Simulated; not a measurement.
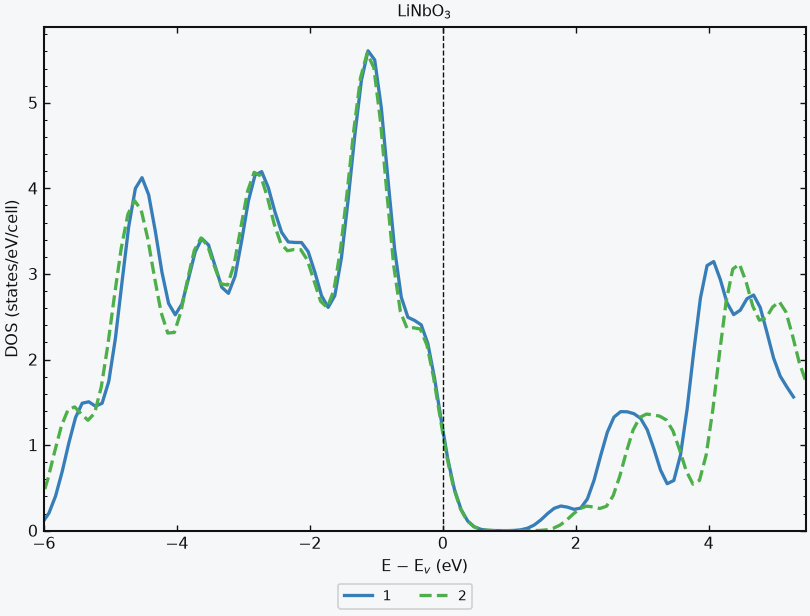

Total densities of states of cubic perovskite-type LiNbO$_{3}$, space group Pm-3m (No. 221), 5 atoms in the cell, relaxed with r2SCAN (cubic a = 3.933 Å), by two methods on the same cell. The DOS curves are built from the levels of the k mesh with Gaussians 0.55 eV wide, which also blur the band edges; ripples of that width can come from the mesh. Each is counted from its own valence-band top.

Q: Which curve is which? The methods: r2SCAN, PBE.

A: 1 is PBE; 2 is r2SCAN. PBE gives a gap of 1.74 eV and r2SCAN gives a gap of 2.13 eV.

Settings. PBE: built-in PAW set, no spin polarisation, no spin-orbit coupling, 6×6×6 k mesh, 420 eV cutoff, Fermi-Dirac smearing of 0.02 eV. r2SCAN: built-in PAW set, no spin polarisation, no spin-orbit coupling, 6×6×6 k mesh, 500 eV cutoff, fixed occupations.

Gaps are the smallest over all k points computed. LDA, GGA and most meta-GGA functionals understate gaps. The cell was built by a generator and needn't be a form met in nature. r2SCAN: the PAW data sets were made with another functional.

Wall-clock times with 5 atoms in the input: PBE single point, 1.3 s on 2 threads (processor not recorded); r2SCAN single point, 2.2 s on 2 threads of AMD EPYC 7R13 (Zen 3). Each time covers all that its run computed. Some hosts were shared, so the times are rough. The program was a development build.
